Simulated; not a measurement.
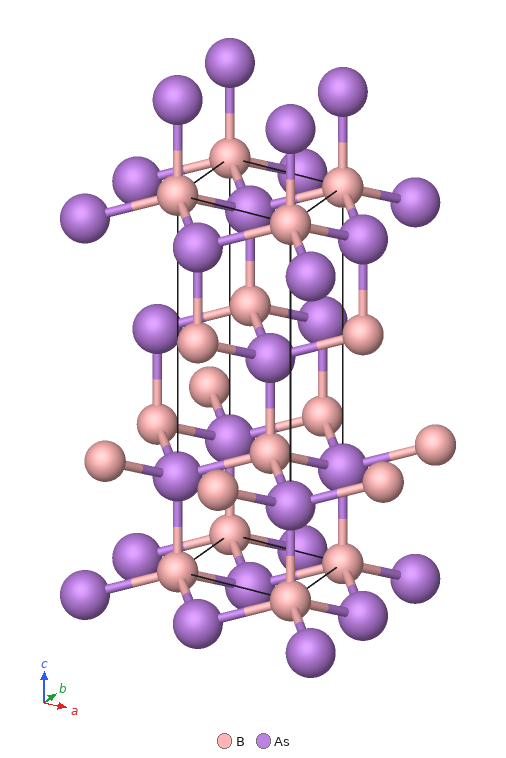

The image is a ball-and-stick drawing of a crystal, viewed slightly off an axis. The lines enclose the conventional unit cell; boundary atoms appear with their images. The first bonded neighbours in the surrounding cells are also shown.

BAs, space group R3m (No. 160), a = 3.577 Å, b = 3.577 Å, c = 8.199 Å, α = 90.00°, β = 90.00°, γ = 120.00°. The model was built from a structure type filled with these elements by a generator (whether the compound takes this form wasn't checked). The cell was then strained or its atoms displaced on purpose. The program was used for an electronic-structure calculation on it.

This one geometry was computed with an electronic-structure code (DFT, plane waves, PAW) at three levels of theory: r2SCAN, PBE and HSE06. It was relaxed with r2SCAN and then strained.

**Which level gives the highest pressure at this volume, and what does that say about its equilibrium volume?**

Highest: PBE (-8.9 GPa), which points to the largest equilibrium volume. Lowest, with the smallest volume: HSE06 (-12.2 GPa). Levels within 0.5 GPa of each other can't be told apart.

**How does the band gap change with the level of theory?**

PBE: a gap of 1.00 eV, indirect; r2SCAN: a gap of 1.17 eV, indirect; HSE06: a gap of 1.65 eV, indirect.

**Collect the results in a table.**

| level | cutoff (eV) | k-mesh of the run's cell | gap (eV) | pressure (GPa) |
| --- | --- | --- | --- | --- |
| r2SCAN | 500 | 10×10×10 | 1.17 | -11.1 |
| PBE | 420 | 10×10×10 | 1.00 | -8.9 |
| HSE06 | 420 | 6×6×6 | 1.65 | -12.2 |

Gaps are taken on the k-mesh, the band path or extra points of each run.

Wall times with 2 atoms in the input: PBE single point, 2.5 s; r2SCAN single point, 5.4 s; HSE06 single point, 47 s. They ran on 4 threads (processor not recorded). Launch command: `dft run input.yaml --threads 4 --pin off --max-ram 3686MiB --backend cpu --events-out ev --progress --plain --runs-dir out`. Each time covers all that its run computed. The program was a development build.
